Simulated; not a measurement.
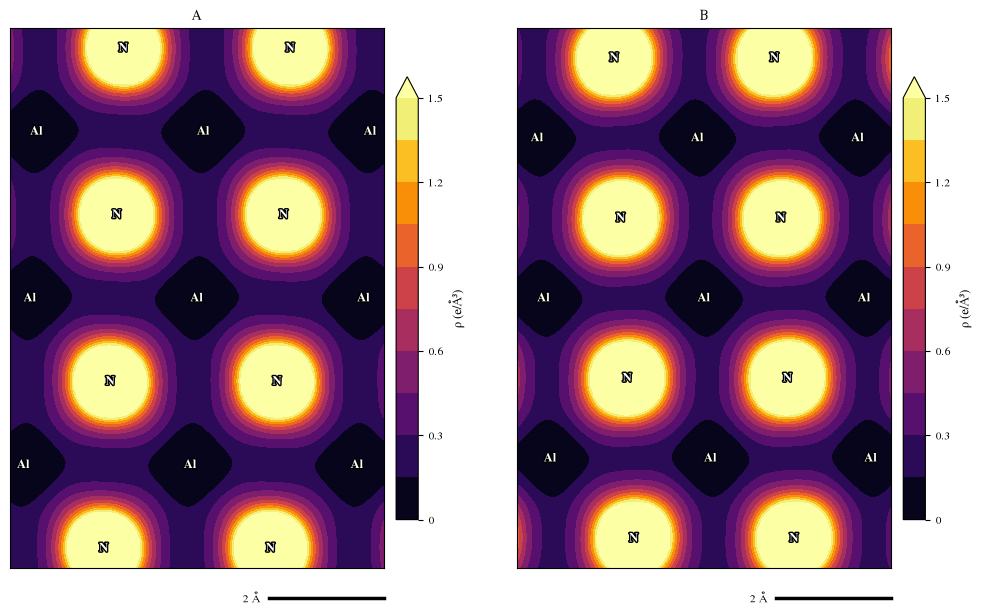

AlN. The valence pseudo-density of two cells that differ in size and shape, on the (011) plane of each (indices in the axes of the calculation cell), at one length scale and on one colour scale: A has 8.6 Å³ an atom and B 7.9.

Space group I4/mmm; started from the rocksalt prototype, which need not be the ambient phase.

Method: DFT, r2SCAN, plane waves, PAW.

The density is the valence pseudo-density of a PAW calculation; it isn't the true density close to the nuclei.

The larger cell:

```cif
data_structure
_symmetry_space_group_name_H-M 'P 1'
_symmetry_Int_Tables_number 1
_cell_length_a 2.9128
_cell_length_b 2.9128
_cell_length_c 2.8551
_cell_angle_alpha 60.653
_cell_angle_beta 60.653
_cell_angle_gamma 58.695
_cell_volume 17.12
loop_
_atom_site_label
_atom_site_type_symbol
_atom_site_fract_x
_atom_site_fract_y
_atom_site_fract_z
_atom_site_occupancy
Al1 Al 0.00000 0.00000 0.00000 1
N1 N 0.50000 0.50000 0.50000 1
```

The smaller cell: a = 2.799 Å, b = 2.799 Å, c = 2.855 Å, α = 59.33°, β = 59.33°, γ = 61.34°.

Q: What does the compression do to the bonding and the properties?

A: From the larger cell to the smaller, the shortest Al–N contact goes from 2.02 to 1.94 Å, and the density at its midpoint from 0.54 to 0.62 e/Å³; the pressure goes from −9 to 13 GPa; the Kohn–Sham gap goes from 4.9 eV to 5.6 eV.

Time and hardware: two timed runs behind this (r2SCAN single point; inputs of 2 atoms) took 1.4 s of wall time each, on 2 threads of AMD EPYC 7R13 (Zen 3). Launch command: `dft run input.yaml --threads 2 --pin off --max-ram 29491MiB --backend cpu --events-out ev --progress --plain --runs-dir out`. The hosts were shared, so the times are rough. The program was a development build.
